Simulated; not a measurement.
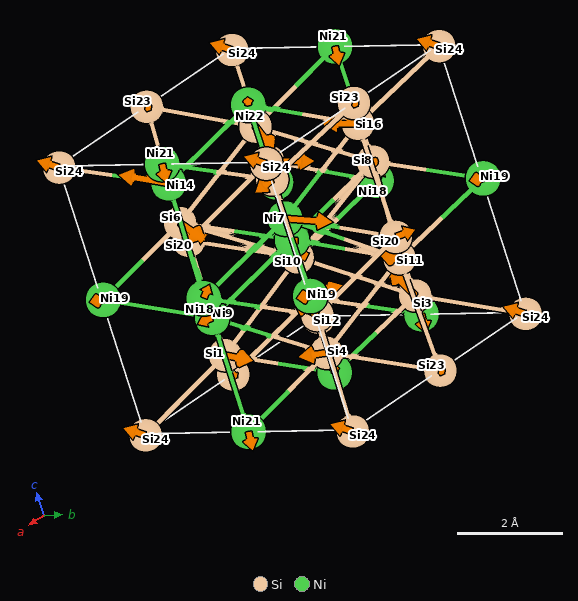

A relaxation of a crystal of Si2Ni (a generated structure, set up in P1) (coarse preliminary run). The starting structure is drawn; orange arrows show the displacements (the part carried along by the change of the cell is left out), 2 times their true length.

Style: ball-and-stick. Shown: the cell of the calculation, reduced to other axes, slightly off an axis. Lengths and directions refer to the drawn axes.

Case: Ni and Si exchanged on 3 pairs of sites drawn at random in a supercell of the crystal.

Method: DFT PBEsol, scalar-relativistic, plane waves, PAW. Set-up: plane-wave cutoff 420 eV; k-point mesh 2 × 2 × 2; occupations gaussian; smearing width 0.1 eV; mesh shifted by (0.5, 0.5, 0.5); no spin polarisation; cell and atoms relaxed; force threshold 0.04 eV/Å; at most 50 steps.

### Describe the change and its energy.

The atom that moves furthest relative to the cell is a Ni atom (0.52 Å roughly along [1 −2 1]). Largest moves by element: Ni 0.52 Å, Si 0.48 Å. Cell: a 7.625 → 7.434 Å (−2.5 %), b 7.625 → 8.075 Å (+5.9 %), c 7.625 → 7.693 Å (+0.9 %), α 60.0° → 62.5°, β 60.0° → 58.3°, γ 60.0° → 61.8°. Volume +5.9 %. Some distances before and after: Si–Si 2.684 → 3.548 Å, Si–Si 2.701 → 3.389 Å, Si–Si 2.388 → 2.970 Å, Si–Si 2.722 → 3.259 Å. Among the angles between lasting bonds that change: Ni–Si–Ni 108.0° → 134.1°, Ni–Si–Ni 89.5° → 108.0°, Si–Si–Si 110.2° → 91.7°. The space group stays P1 (No. 1). After 12 accepted moves (14 points after the start) the energy has fallen by 190 meV per atom. Largest force component: 2.2 eV/Å at the start, 0.017 eV/Å at the end. The pressure goes from 6.93 to −0.02 GPa. At 2 points the geometry stayed and the basis and grid were re-selected for the new cell (energy shift of 1.3 meV per atom at most each time). The run took 2.4 min on 4 threads of Intel(R) Xeon(R) Platinum 8259CL CPU @ 2.50GHz (Skylake/Cascade Lake), with other jobs on the host, peak memory 1.1 GiB.

Limits of the set-up: the k-point mesh may be coarse for a cell with partly filled bands; an element that often carries a moment was run without spin polarisation.
